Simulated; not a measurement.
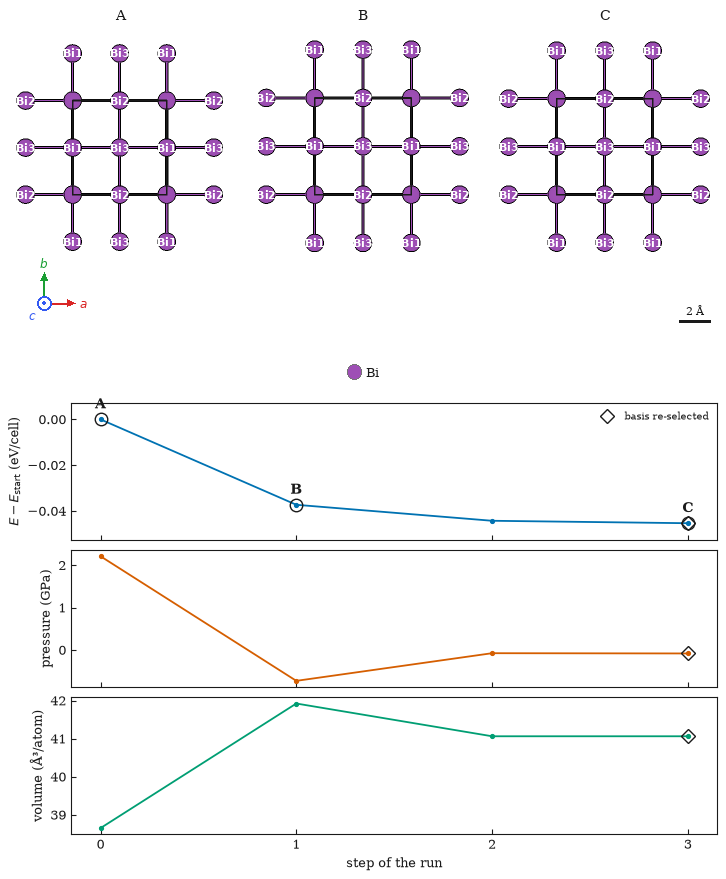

Frames of a relaxation of solid Bi (a generated structure, set up in Im-3m) (coarse preliminary run), marked on the history of the run. The picture is a ball-and-stick view of the conventional cell (2 times the calculation's cell), seen along the c axis. Lengths and directions refer to the drawn axes.

Theory: DFT PBE, scalar-relativistic, plane waves, PAW. Set-up: plane-wave cutoff 420 eV; k-point mesh 4 × 4 × 4; occupations gaussian; smearing width 0.1 eV; no spin polarisation; cell and atoms relaxed; force threshold 0.04 eV/Å; at most 70 steps.

**What happens along the run?**

After 2 accepted moves (3 points after the start) the energy has fallen by 45.3 meV per cell of the calculation. All forces vanish by symmetry, so only the cell relaxes. Pressure: 2.21 GPa at the start and −0.08 GPa at the end. At 1 point the geometry stayed and the basis and grid were re-selected for the new cell (energy shift of 1.1 meV per cell of the calculation at most each time). The atoms keep their places relative to the cell (all moves are under 0.005 Å). The drawn cell changes as follows: a = b = c 6.144 → 6.269 Å (+2.0 %); the volume changes by +6.2 %. Some distances before and after: Bi1–Bi2 3.072 → 3.135 Å. The space group stays Im-3m (No. 229). Cost: 14 s on 1 thread of Arm Neoverse N1, on a shared host, peak memory 0.35 GiB. Energy changes below include the shifts from bases selected anew. From step 0 to 1: volume +8.5 %, energy −37.3 meV per cell of the calculation. From step 1 to 3: volume −2.1 %, energy −8.0 meV per cell of the calculation.

| step | E − E(0), meV/atom | pressure, GPa | volume, Å³/atom | note |
| --- | --- | --- | --- | --- |
| 0 | 0.00 | 2.21 | 38.653 |  |
| 1 | -12.42 | -0.73 | 41.923 |  |
| 2 | -14.75 | -0.08 | 41.063 |  |
| 3 | -15.10 | -0.08 | 41.063 | same geometry, new basis |
